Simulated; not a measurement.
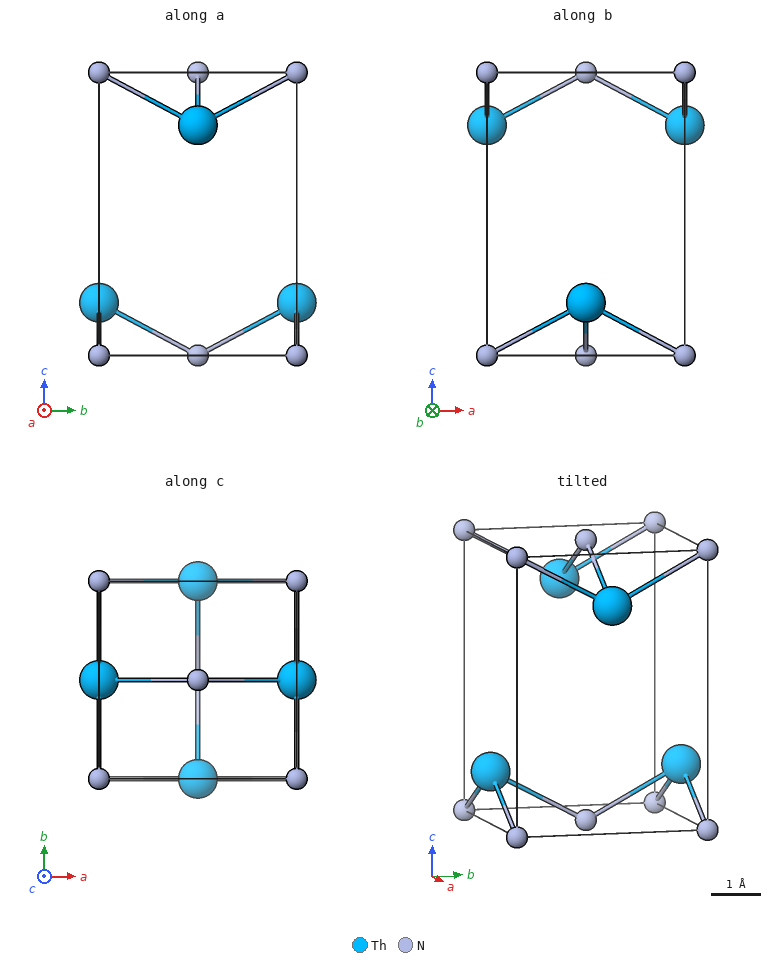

An orthographic ball-and-stick view of the structure, along the a axis, along the b axis, along the c axis and slightly off an axis. Atoms at the boundary of the conventional unit cell (the box) are drawn once for each face, edge or corner they touch.

Lattice parameters: a = 4.114 Å, b = 4.114 Å, c = 5.887 Å, α = 90.00°, β = 90.00°, γ = 90.00°. Put a along x and b in the xy plane.

### Write down what is shown as a POSCAR file, with free fractional coordinates to two decimals.

```
Th N
1.0
     4.114    0.000    0.000
     0.000    4.114    0.000
     0.000    0.000    5.887
Th N
2 2
Direct
  0.50 0.00 0.19
  0.00 0.50 0.81
  0.00 0.00 0.00
  0.50 0.50 0.00
```

The starting point was a structure type filled with these elements by a generator (whether the compound takes this form wasn't checked). It was relaxed at fixed volume with DFT PBEsol, scalar-relativistic, plane waves, PAW.

A run of the PBEsol fixed-volume relaxation behind this (4 atoms in its input) took 17 s (wall time) on 4 threads of Arm Neoverse V1. The host was shared with other jobs. The program was a development build.
